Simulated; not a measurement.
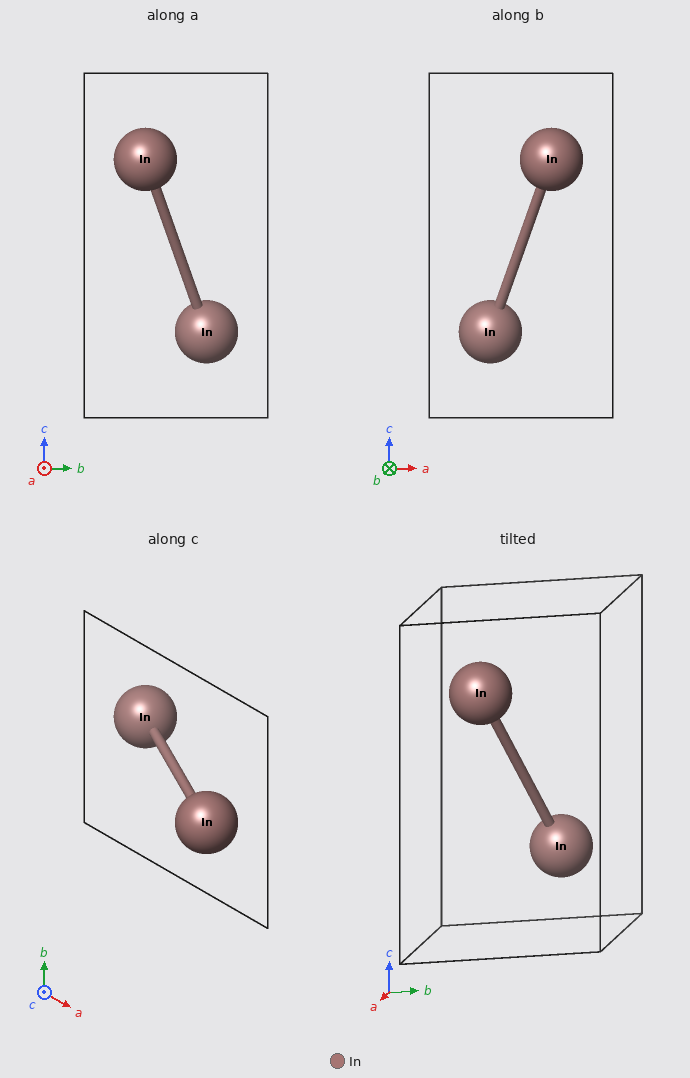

A ball-and-stick picture of a crystal structure, seen along the a axis, along the b axis, along the c axis and slightly off an axis. The parallelepiped is the conventional unit cell.

Lattice parameters: a = 3.347 Å, b = 3.347 Å, c = 5.449 Å, α = 90.00°, β = 90.00°, γ = 120.00°.

### Give the structure in the form of a table of Wyckoff sites.

Space group P6_3/mmc (No. 194).
| atom | site | x | y | z |
| --- | --- | --- | --- | --- |
| In | 2c | 0.3333 | 0.6667 | 0.2500 |

The structure comes from a structure type filled with this element by a generator (whether the element takes this form wasn't checked). Earlier steps of the study may have refined or changed the cell and positions. It was the input of a calculation with the program.

Run time: the run behind this (2 atoms in its input) took 54 s of wall time on one thread of Intel Xeon Platinum 8259CL (Skylake/Cascade Lake). The host was shared, and the program was a development build.
